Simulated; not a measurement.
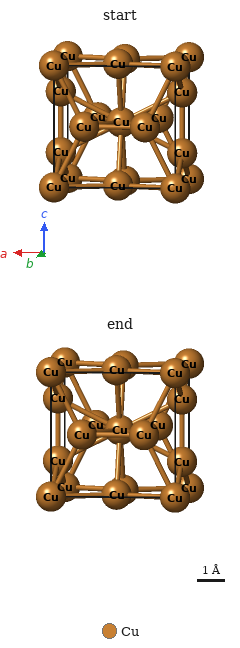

The structure of a crystal of Cu (a generated structure, set up in Pm-3n) before (top) and after (bottom) a relaxation, at one scale.

A ball-and-stick model of the cell of the calculation, seen from a free direction.

Phase: A15.

Method: DFT, revPBE, plane waves (420 eV) with PAW, scalar-relativistic. Settings: plane-wave cutoff 420 eV; k-point mesh 6 × 6 × 6; occupations fermi dirac; smearing width 0.1 eV; no spin polarisation; cell and atoms relaxed; force threshold 0.01 eV/Å; at most 60 steps.

### Summarise the run.

No atom moves by more than 0.005 Å relative to the cell. The drawn cell changes as follows: a = b = c 4.555 → 4.655 Å (+2.2 %); the volume changes by +6.7 %. Some distances before and after: Cu–Cu 2.546 → 2.602 Å, Cu–Cu 2.277 → 2.327 Å. The space group stays Pm-3n (No. 223). After 4 accepted moves (6 points after the start) the energy has fallen by 0.172 eV per cell of the calculation. All forces vanish by symmetry, so only the cell relaxes. The pressure goes from 9.26 to 0.00 GPa. At 2 points the geometry stayed and the basis and grid were re-selected for the new cell (energy shift of 4.1 meV per cell of the calculation at most each time). The run took 15 s on 4 threads of Arm Neoverse V2, with other jobs on the host, peak memory 0.56 GiB.
